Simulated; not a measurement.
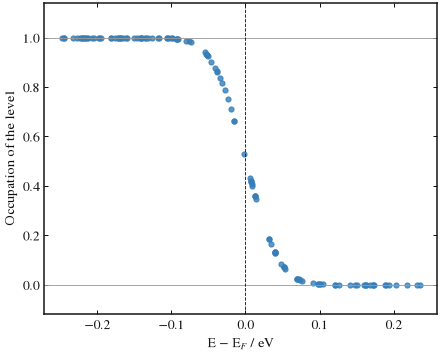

Occupations of the one-electron levels of the k mesh against their energy, from a run on EuN, space group Pm-3m (No. 221), 2 atoms in the cell, with the program.

**Name the smearing function and its width.**

Gaussian smearing with a width of 0.05 eV. The occupations stay between 0 and 1 and die off fast, as an error function; the slope at the Fermi level is 1/(√π × width).

Run time: the run behind this (2 atoms in its input) took 5.4 s of wall time on 2 threads of Arm Neoverse V1, with a peak memory of 0.32 GiB. The host was shared with other jobs. The program was a development build.
